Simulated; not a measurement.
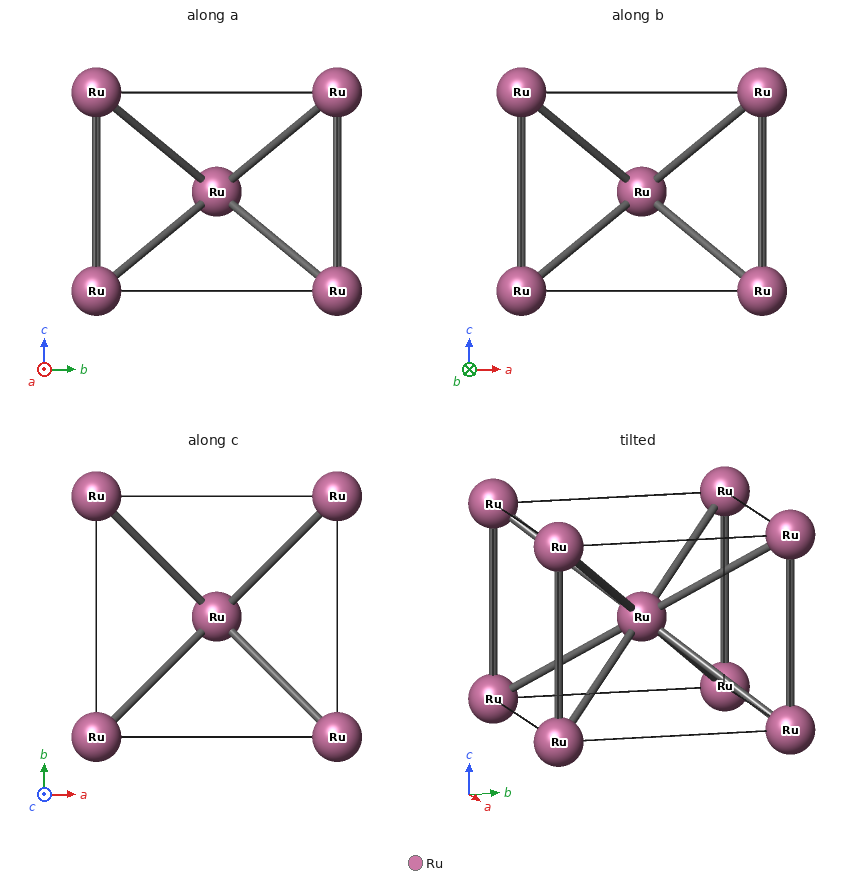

This ball-and-stick model is shown along the a axis, along the b axis, along the c axis and slightly off an axis. Atoms at the boundary of the conventional unit cell (the box) are drawn once for each face, edge or corner they touch.

Lattice parameters: a = 3.229 Å, b = 3.229 Å, c = 2.664 Å, α = 90.00°, β = 90.00°, γ = 90.00°. Put a along x and b in the xy plane.

Set out the cell and atoms as a POSCAR file.

Answer.
```
Ru
1.0
     3.229    0.000    0.000
     0.000    3.229    0.000
     0.000    0.000    2.664
Ru
2
Direct
  0.0000 0.0000 0.0000
  0.5000 0.5000 0.5000
```

The structure is a generated cell, made by putting these elements into a known structure type (the compound may or may not exist in this form); no relaxation was done. A calculation with the program used it as input.

Run time: the run behind this needed 9.7 s of wall time on one thread (processor not recorded). Command: `dft run input.yaml --threads 1 --pin off --max-ram 2560MiB --backend cpu --events-out ev --progress --plain --runs-dir out`. The program was a development build.
